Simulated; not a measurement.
System: Ta, space group P6_3/mmc (No. 194).

Structure:
```
Ta
1.0
     2.93823    0.00000    0.00000
    -1.46911    2.54458    0.00000
     0.00000    0.00000   10.05680
Ta
4
Direct
  0.00000 0.00000 0.00000
  0.00000 0.00000 0.50000
  0.33333 0.66667 0.25000
  0.66667 0.33333 0.75000
```

How it was computed, with an electronic-structure code: plane-wave DFT, scalar-relativistic PAW made under PBE with cores redone for the functional, no dispersion; the given relaxed cell is scaled uniformly, energy at zero smearing counts from the unscaled cell, pressure at the given Fermi-Dirac smearing is positive in compression. Level: PBE, no spin polarisation.

- wave cutoff: 420 eV
- smearing width: 0.1 eV
- k mesh: 14×14×4

V(given) is 18.80 Å³/atom.

What does the calculation give for the energy change per atom and pressure against V/V(given)? The V/V(given) takes the values 0.88, 0.92, 0.96, 1.00, 1.04, 1.08, 1.12.

A third-order Birch–Murnaghan fit gives V0 = 18.78 Å³/atom, B0 = 191 GPa and B′ = 3.7. The energy change per atom is 194 meV at V/V(given) 0.88 and 136 meV at 1.12; the lowest computed point is at V/V(given) 1.00 (0 meV), in a single well. The pressure falls from 30.68 GPa at V/V(given) 0.88 to −17.35 GPa at 1.12, and changes sign near 1.00.

| V/V(given) | energy change per atom (meV) | pressure (GPa) |
| --- | --- | --- |
| 0.88 | 194 | 30.68 |
| 0.92 | 80 | 18.49 |
| 0.96 | 18 | 8.39 |
| 1.00 | 0 | 0.02 |
| 1.04 | 17 | −6.90 |
| 1.08 | 65 | −12.63 |
| 1.12 | 136 | −17.35 |

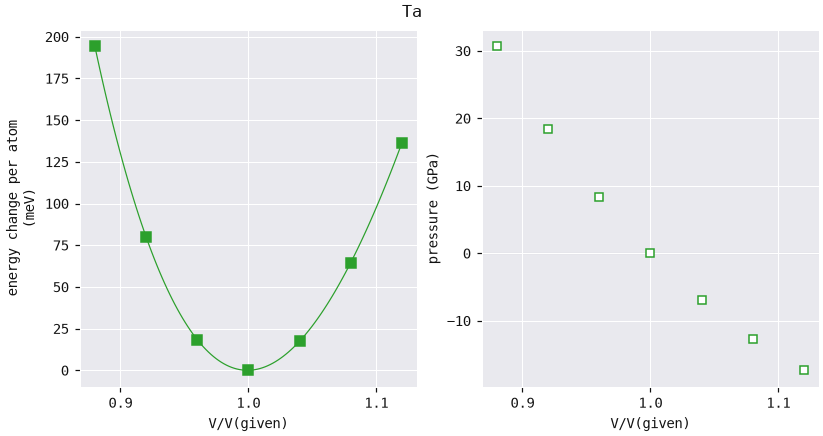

Time and hardware: 7 timed runs behind this (PBE equation of state; inputs of 4 atoms) took 6.9 to 11 s of wall time each (median 10 s), on one thread of Intel Xeon Platinum 8259CL (Skylake/Cascade Lake). Launch command: `dft run input.yaml --threads 1 --pin off --max-ram 3584MiB --backend cpu --events-out ev --progress --plain --runs-dir out`. The hosts were shared, so the times are rough. The program was a development build.
